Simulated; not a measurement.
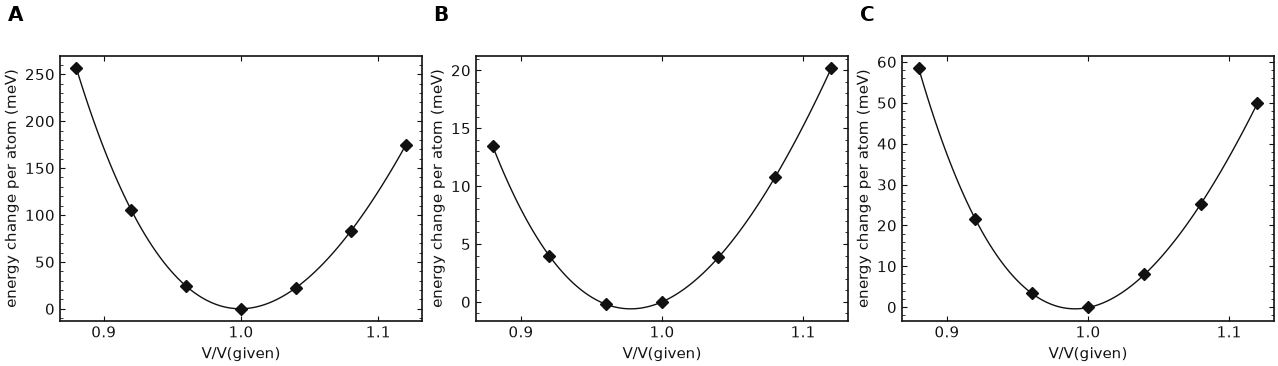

Each panel shows the energy change per atom against V/V(given) for one of these solids: Ge, Im-3m (No. 229), 19.3 Å³/atom; Sr, Pm-3m (No. 221), 58.1 Å³/atom; W, P6_3/mmc (No. 194), 16.5 Å³/atom.

Computed with an electronic-structure code: plane-wave DFT, scalar-relativistic PAW made under PBE with cores redone for the functional, no dispersion; the given relaxed cell is scaled uniformly, energy at zero smearing counts from the unscaled cell, pressure at the given Fermi-Dirac smearing is positive in compression. Level: PBE, no spin polarisation.

> Which panel belongs to which solid?

A is W (energy change per atom from 0 meV to 256 meV, V0 16.49 Å³/atom, B0 282 GPa); B is Sr (energy change per atom from −0.20 meV to 20.19 meV, V0 56.8 Å³/atom, B0 6.79 GPa); C is Ge (energy change per atom from 0.00 meV to 58.41 meV, V0 19.15 Å³/atom, B0 62.6 GPa).

Time and hardware: 21 timed runs behind this (PBE equation of state) took 1.2 to 12 s of wall time each (median 2.8 s), on one thread of Intel Xeon Platinum 8259CL (Skylake/Cascade Lake). The hosts were shared with other jobs. The program was a development build.
